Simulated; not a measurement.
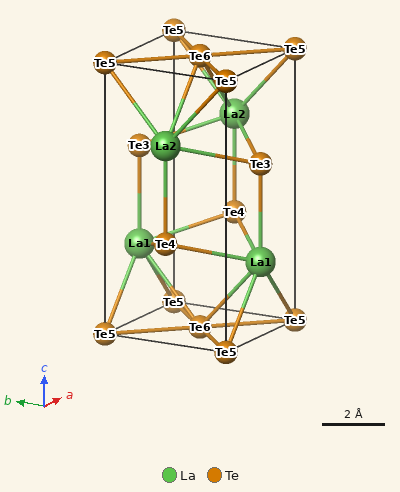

Figure 1. The input geometry (ball-and-stick view of the cell of the calculation, seen at an oblique angle; atoms are numbered from 1 in the order of the input).

**LaTe2: geometry relaxation**

- system: LaTe2 (P4/nmm, 6 atoms in the cell)
- method: DFT PBEsol, scalar-relativistic, plane waves, PAW, no spin polarisation

Figures and captions count atoms from 1; the log counts them from 0 in places.

Input file:
```yaml
crystal:
  lattice:
    - [4.4994003139, 0.0, 0.0]
    - [0.0, 4.4994003139, 0.0]
    - [0.0, 0.0, 9.0928895657]
  atoms:
    - { symbol: La, position: [0.5, 0.0, 0.2735708425] }
    - { symbol: La, position: [0.0, 0.5, 0.7264291575] }
    - { symbol: Te, position: [0.5, 0.0, 0.6351564935] }
    - { symbol: Te, position: [0.0, 0.5, 0.3648435065] }
    - { symbol: Te, position: [0.0, 0.0, 0.0] }
    - { symbol: Te, position: [0.5, 0.5, 0.0] }
basis:
  ecutwfc: 420
  ecutrho_ratio: 4
kpoints:
  mp_grid: { grid: [6, 6, 4] }
hamiltonian:
  xc: pbesol
scf:
  occupations: { method: gaussian, width: 0.05 }
output:
  forces: true
  stress: true
  eigenvalues: true
relax:
  f_tol: 0.001
  max_steps: 40
```

Command:
```bash
dft run input.yaml --threads 4 --pin off --max-ram 8192MiB --backend cpu --events-out ev --progress --plain --runs-dir out
```

What the program printed:
```
Warning: output.stress: scf.convergence.dr2_threshold = 1e-9 eV (the default of a walk held to its f_tol) is looser than the 6e-10 eV advised for a printed stress (1e-10 eV for each atom of the cell: 6). What an SCF threshold leaves in a stress goes as its square root, and in the free energy as the threshold itself, and one threshold admits the most on a small cell: of the crystals measured, under no hybrid functional and no lock of the moments, on runs that ended without the residual-converged pass, on stresses that held no estimate of that error, the worst erred by over 100 MPa in a component at 1e-7 eV an atom and by under 5 at 1e-10. Every solve of this run answers to scf.convergence.dr2_threshold, and the tensor of one is reported: a single SCF on the reported geometry and on this run's grids (its basis.xc_grid and basis.ecutrho_ratio typed), with scf.convergence.dr2_threshold at 6e-10 eV or tighter, prints it and tightens no other solve. Else set scf.convergence.dr2_threshold to 6e-10 eV or tighter. The threshold is an SCF's pass mark: one that does not reach it within its budget of iterations ends unconverged, or closes short of it on a stop that the run arms, and scf.convergence.dr2_threshold's page says what that costs each kind of run
Engine: dft, x86_64-unknown-linux-gnu
Pseudopotentials: kind: paw
Pseudopotential: La, paw, valence charge 11, recommended cutoff 420 eV (normal), La.paw
Pseudopotential: Te, paw, valence charge 16, recommended cutoff 420 eV (normal), Te.paw
Functional definition: PBEsol
  exchange = pbesol_x
  correlation = pbesol_c
Crystal: 6 atoms, lattice volume = 184.082 Å³
Basis set: ecut = 420 eV, 3615 PW (Γ), exchange–correlation on 64×64×128 points (8 copies of the dense FFT grid, shifted against one another)
Bands: 52, of which v1, the nominal top of the filled ones, is band 43 counted from 1 (42 counted from 0)
Symmetry: 16 space group operations
Space group: P4/nmm (ITA 129), of the structure as read, at distance tolerance 5.7e-5 Å
k-points: 30 of 144
Non-local potential: La, projectors of the file, l = 0: 3, l = 1: 2, l = 2: 2, l = 3: 3
Non-local potential: Te, projectors of the file, l = 0: 2, l = 1: 2, l = 2: 2, l = 3: 2
PAW form: soft (Blöchl's): semilocal exchange-correlation on the pseudo side does not see the compensation charge
PAW frozen core: La, regenerated for the run's functional, and the local potential with it (the file was generated under x = pbe(κ = 0.804, μ = 0.2195149727645171), c = pbe(β = 0.06672455060314922))
PAW frozen core: Te, regenerated for the run's functional, and the local potential with it (the file was generated under x = pbe(κ = 0.804, μ = 0.2195149727645171), c = pbe(β = 0.06672455060314922))
PAW one-centre angular grid: La, 590 points (default); XC on 64 Gauss nodes
PAW one-centre angular grid: Te, 590 points (default); XC on 64 Gauss nodes
Initial density: superposition of atomic densities (neutral atoms: chi_scale 0, normalization atom), corrected by the library's trained network
Initial wavefunctions: pseudopotential atomic-orbital guess
Functional: x = pbesol(κ = 0.804, μ = 0.12345679012345678), c = pbesol(β = 0.046)
SCF iter   1: F=—  HF=-39937.110301 eV  |F-HF|=—  |Δ(HF+E_count)|=         —  Δρ=3.94e-3  dr2=1.95e-2  ethr=1.77e-3  ⟨swp⟩=8.5  Hψ=6258  notcnv=0  defer=2
preconditioner: auto → Resta (q_TF=auto, 2.403 Å⁻¹)  ε∞=4.3  [insulator: Δε(μ)=0.087 eV  Ē_g=9.836 eV  σ=0.050 eV  W_gap=0.73  n_scr=38 (ndim 8)  ℏωp=17.7 eV  f_vac=0.000  D(μ)=1.92/eV (n_scr^D=2)  ε∞_Penn≈4.3]
SCF iter   2: F=—  HF=-39937.103886 eV  |F-HF|=—  |Δ(HF+E_count)|=   6.42e-3  Δρ=2.16e-3  dr2=4.23e-3  ethr=2.27e-5  ⟨swp⟩=2.4  Hψ=2641  notcnv=0  defer=47
SCF iter   3: F=—  HF=-39937.105594 eV  |F-HF|=—  |Δ(HF+E_count)|=   1.71e-3  Δρ=4.41e-4  dr2=4.26e-4  ethr=4.92e-6  ⟨swp⟩=2.1  Hψ=2794  notcnv=0  defer=47
SCF iter   4: F=—  HF=-39937.105539 eV  |F-HF|=—  |Δ(HF+E_count)|=   5.49e-5  Δρ=1.66e-4  dr2=4.51e-5  ethr=4.95e-7  ⟨swp⟩=2.0  Hψ=2457  notcnv=0  defer=47
SCF iter   5: F=—  HF=-39937.105626 eV  |F-HF|=—  |Δ(HF+E_count)|=   8.65e-5  Δρ=3.85e-5  dr2=4.31e-6  ethr=5.24e-8  ⟨swp⟩=2.4  Hψ=2414  notcnv=0  defer=48
SCF iter   6: F=—  HF=-39937.105626 eV  |F-HF|=—  |Δ(HF+E_count)|=   1.95e-7  Δρ=1.38e-5  dr2=4.72e-7  ethr=5.01e-9  ⟨swp⟩=2.0  Hψ=2160  notcnv=0  defer=48
SCF iter   7: F=-39937.105626 eV  HF=-39937.105626 eV  |F-HF|=9.65e-9  |Δ(HF+E_count)|=   1.43e-7  Δρ=3.48e-6  dr2=3.05e-8  ethr=1.16e-10  ⟨swp⟩=14.0  Hψ=7321  notcnv=0
SCF 1 converged in 7 iterations: F = -39937.105626 eV  dr2 = 3.05e-8
  greatest PAW one-centre occupation: 0.998 electrons in one spin orbital (limit 2), on the Te atom at site 5 (counted from 0), in its partial waves of l = 2
relax step   1: F+E_penalty+E_count = -39937.10562566 eV  Δ(F+E_penalty+E_count) = +0.000e0 eV  max|allowed force component| = 2.411e-4 eV/Å  Δτ_max = 0.0000 Å  (7 SCF iters, dr2 threshold 1.00e-7 eV, accepted)
Initial density: handed on by an earlier stage of this run
Initial wavefunctions: those handed on with the density
iter 1 solved again at ethr=3.55e-11 eV; its pass at ethr=3.10e-3 eV (dr2=3.05e-8 eV) is discarded
SCF iter   1: F=—  HF=-39937.105628 eV  |F-HF|=—  |Δ(HF+E_count)|=         —  Δρ=3.48e-6  dr2=3.05e-8  ethr=3.55e-11  ⟨swp⟩=1.0  Hψ=3840  notcnv=0
preconditioner: auto → Resta (q_TF=auto, 2.403 Å⁻¹)  ε∞=4.3  [insulator: Δε(μ)=0.088 eV  Ē_g=9.830 eV  σ=0.050 eV  W_gap=0.73  n_scr=38 (ndim 8)  ℏωp=17.7 eV  f_vac=0.000  D(μ)=1.91/eV (n_scr^D=2)  ε∞_Penn≈4.3]
SCF iter   2: F=—  HF=-39937.105626 eV  |F-HF|=—  |Δ(HF+E_count)|=   2.61e-6  Δρ=2.19e-6  dr2=1.24e-8  ethr=3.54e-11  ⟨swp⟩=2.0  Hψ=2155  notcnv=0
SCF iter   3: F=—  HF=-39937.105626 eV  |F-HF|=—  |Δ(HF+E_count)|=   7.37e-9  Δρ=6.28e-7  dr2=1.16e-9  ethr=1.44e-11  ⟨swp⟩=2.0  Hψ=1806  notcnv=0
SCF iter   4: F=-39937.105626 eV  HF=-39937.105626 eV  |F-HF|=7.28e-12  |Δ(HF+E_count)|=  4.15e-10  Δρ=1.36e-7  dr2=1.47e-11  ethr=1.16e-12  ⟨swp⟩=5.0  Hψ=5005  notcnv=0
SCF 2 converged in 4 iterations: F = -39937.105626 eV  dr2 = 1.47e-11
relax step   2: F+E_penalty+E_count = -39937.10562567 eV  Δ(F+E_penalty+E_count) = -5.632e-9 eV  max|allowed force component| = 2.190e-4 eV/Å  Δτ_max = 0.0000 Å  (4 SCF iters, accepted)
```

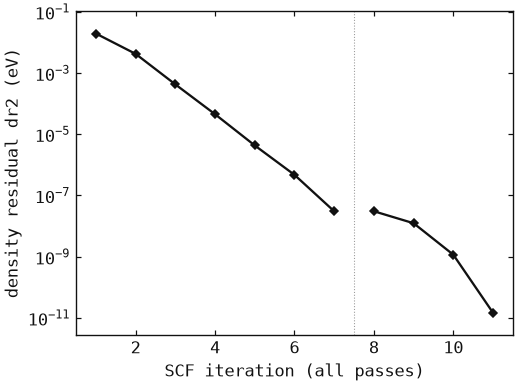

Figure 2. Convergence of the self-consistent field: density residual dr2 against the SCF iteration. The dotted lines part the SCF passes of the relaxation: geometry steps, rejected trials and re-solves on a re-selected basis. The passes take 7 and 4 iterations.

```
SCF converged after 4 iterations
Free energy (F): -39937.105626 eV
Harris-Foulkes:  -39937.105626 eV  (|F-HF|=7.28e-12)
Internal energy: -39937.103233 eV  (E = F + TS)
E sigma→0 (E₀):  -39937.104429 eV
Entropy (-TS):   -0.002392 eV (-0.399 meV/atom)
Fermi energy:    11.424605 eV
--- Per-component energies (eV) ---
  E_band       = -974.712622
  E_kinetic    = 1109.993724
  E_local      = -5440.333261  (includes V_loc(G=0)·N_el)
  E_nonlocal   = -1033.361623
  E_hartree    = 3379.985163
  E_xc         = -773.054712
  E_vxc        = -715.088868  (∫ρ·V_xc dr)
  E_paw        = -28999.748949  (= ΣΔE_a)
  E_vpaw       = -1655.892513  (= ΣTr[D̂ρ^β])
  E_aug_tail   = -0.000699  (compensation charges beyond the density's cutoff)
  E_ewald      = -8182.421157
  E_core_change = 1.838280  (= ΣΔE_core)
  E_smearing   = -0.002392  (= −TS)
  E_closure    = 0.000000  (closes the sum)
  Σ components = -39937.105626   (vs F -39937.105626, Δ=0.00e0)
--- Forces (eV/Å), atoms counted from 1 ---
  atom   1  La     0.00000000     0.00000000    -0.00021900
  atom   2  La     0.00000000     0.00000000     0.00021900
  atom   3  Te     0.00000000     0.00000000    -0.00005942
  atom   4  Te     0.00000000     0.00000000     0.00005942
  atom   5  Te     0.00000000     0.00000000     0.00000000
  atom   6  Te     0.00000000     0.00000000    -0.00000000
  max |Σ_I F_I| component: 2.57e-18 eV/Å
--- Stress (GPa, compression-positive) ---
       -0.006631       0.000000       0.000000
        0.000000      -0.006631       0.000000
        0.000000       0.000000       0.007827
  P = ⅓ Tr σ = -0.0018 GPa (-0.018 kbar)
--- Band table (eV; the first three rows and the last of 30) ---
  k-point 0: bands = ["-25.8750", "-25.8475", "-25.8115", "-25.7762", "-25.7459", "-25.7459", "-25.7293", "-25.7293", "-25.7204", "-25.6848", "-24.9688", "-24.9668", "-24.9552", "-24.9542", "-24.9341", "-24.9341", "-24.9338", "-24.9318", "-24.9318", "-24.9313", "-21.6165", "-21.6109", "-5.6123", "-5.3746", "-5.3112", "-5.3112", "-5.2896", "-5.2896", "-1.6968", "0.3352", "0.6558", "1.8639", "6.8577", "6.8879", "6.8879", "7.9502", "9.0050", "9.1274", "9.1274", "10.2436", "10.2436", "11.0481", "11.1149", "12.1153", "12.1153", "12.3234", "12.6748", "12.9471", "12.9744", "12.9744", "12.9909", "13.0859"]
  k-point 1: bands = ["-25.8750", "-25.8475", "-25.8115", "-25.7762", "-25.7459", "-25.7459", "-25.7292", "-25.7292", "-25.7204", "-25.6848", "-24.9688", "-24.9668", "-24.9552", "-24.9542", "-24.9341", "-24.9341", "-24.9338", "-24.9318", "-24.9318", "-24.9313", "-21.6160", "-21.6114", "-5.5818", "-5.4116", "-5.3084", "-5.3084", "-5.2924", "-5.2924", "-1.6477", "0.2061", "0.7215", "1.8640", "6.8506", "6.8899", "6.8899", "8.2334", "8.9760", "9.1019", "9.1019", "10.2833", "10.2833", "10.4585", "11.3014", "12.1568", "12.1568", "12.4714", "12.5254", "12.9057", "12.9057", "12.9909", "13.0169", "13.0913"]
  k-point 2: bands = ["-25.8750", "-25.8475", "-25.8115", "-25.7762", "-25.7459", "-25.7459", "-25.7292", "-25.7292", "-25.7204", "-25.6848", "-24.9688", "-24.9668", "-24.9552", "-24.9542", "-24.9341", "-24.9341", "-24.9338", "-24.9318", "-24.9318", "-24.9313", "-21.6155", "-21.6120", "-5.5204", "-5.4794", "-5.3039", "-5.3039", "-5.2970", "-5.2970", "-1.5951", "0.0974", "0.7635", "1.8640", "6.8386", "6.8919", "6.8919", "8.7321", "8.9487", "9.0776", "9.0776", "9.7159", "10.3230", "10.3230", "11.5867", "12.1706", "12.1962", "12.1962", "12.7649", "12.8389", "12.8389", "12.9909", "13.0776", "13.0829"]
  k-point 29: bands = ["-25.8323", "-25.8323", "-25.8281", "-25.8281", "-25.7482", "-25.7482", "-25.7278", "-25.7278", "-25.6960", "-25.6960", "-24.9699", "-24.9699", "-24.9534", "-24.9534", "-24.9346", "-24.9346", "-24.9317", "-24.9317", "-24.9316", "-24.9316", "-21.5946", "-21.5946", "-5.4864", "-5.4864", "-5.4749", "-5.4749", "-5.3790", "-5.3790", "0.0609", "0.0609", "0.6211", "0.6211", "5.3929", "5.3929", "7.8063", "7.8063", "8.2825", "8.2825", "9.3143", "9.3143", "9.6173", "9.6173", "12.8784", "12.8784", "12.8972", "12.8972", "12.9596", "12.9596", "13.0257", "13.0257", "13.0675", "13.0675"]
--- Relaxed structure (2 steps of the walk, 2 accepted, 0 SCFs on fresh bases) ---
  F+E_penalty+E_count = -39937.10562567 eV   max|allowed force component| = 2.190e-4 eV/Å
  atoms:
    - { symbol: La, position: [0.5, 0.0, 0.2735708425] }
    - { symbol: La, position: [0.0, 0.5, 0.7264291574999999] }
    - { symbol: Te, position: [0.5, 0.0, 0.6351564935] }
    - { symbol: Te, position: [0.0, 0.5, 0.36484350649999997] }
    - { symbol: Te, position: [0.0, 0.0, 0.0] }
    - { symbol: Te, position: [0.5, 0.5, 0.0] }
```

Trajectory as extended XYZ (Å, eV, eV/Å), 2 frames, from step=1 to step=2:
```
6
Lattice="4.4994 0.0000 0.0000 0.0000 4.4994 0.0000 0.0000 0.0000 9.0929" Properties=species:S:1:pos:R:3:forces:R:3 step=1 energy=-39937.10563
La    2.2497    0.0000    2.4875    0.0000   0.0000  -0.0002
La    0.0000    2.2497    6.6053    0.0000   0.0000   0.0002
Te    2.2497    0.0000    5.7754    0.0000   0.0000  -0.0001
Te    0.0000    2.2497    3.3175    0.0000   0.0000   0.0001
Te    0.0000    0.0000    0.0000    0.0000   0.0000   0.0000
Te    2.2497    2.2497    0.0000    0.0000   0.0000   0.0000
6
Lattice="4.4994 0.0000 0.0000 0.0000 4.4994 0.0000 0.0000 0.0000 9.0929" Properties=species:S:1:pos:R:3:forces:R:3 step=2 energy=-39937.10563
La    2.2497    0.0000    2.4875    0.0000   0.0000  -0.0002
La    0.0000    2.2497    6.6053    0.0000   0.0000   0.0002
Te    2.2497    0.0000    5.7754    0.0000   0.0000  -0.0001
Te    0.0000    2.2497    3.3175    0.0000   0.0000   0.0001
Te    0.0000    0.0000    0.0000    0.0000   0.0000   0.0000
Te    2.2497    2.2497    0.0000    0.0000   0.0000   0.0000
```

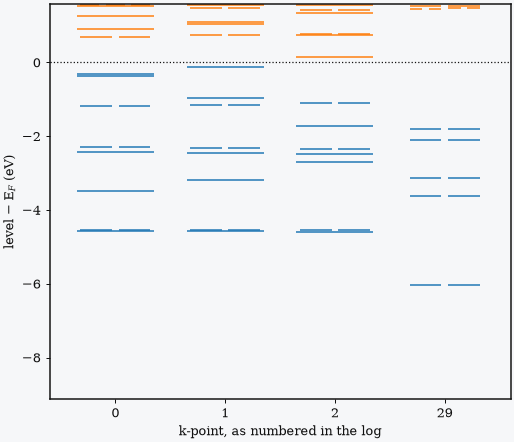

Figure 3. Kohn–Sham levels near the Fermi level (dotted) at the few k-points that the log prints; levels within 0.02 eV of each other stand side by side. The system is metallic on the full mesh.

Key numbers:

```json
{"quantity": "outcome", "value": "converged"}
{"quantity": "space group (tolerance 0.01 Å)", "value": "P4/nmm (129)"}
{"quantity": "electrons treated", "value": "86"}
{"quantity": "free energy", "value": "−39937.1056 eV"}
{"quantity": "Fermi energy", "value": "11.425 eV"}
{"quantity": "gap on the k-point mesh", "value": "none (metallic)"}
{"quantity": "pressure", "value": "0.00 GPa"}
{"quantity": "final volume", "value": "184.08 Å³"}
{"quantity": "largest force (length of the vector) at the end", "value": "under 0.001 eV/Å"}
{"quantity": "final cell", "value": "a = 4.499 Å, b = 4.499 Å, c = 9.093 Å, α = 90.00°, β = 90.00°, γ = 90.00°"}
{"quantity": "hardware", "value": "4 threads of Intel Xeon (Granite Rapids), 32 GiB of memory available, shared host"}
{"quantity": "wall time", "value": "5.8 s (CPU time 21 s)"}
{"quantity": "peak memory", "value": "0.73 GiB"}
```

Warnings of the run: the SCF threshold is looser than advised for the printed stress.
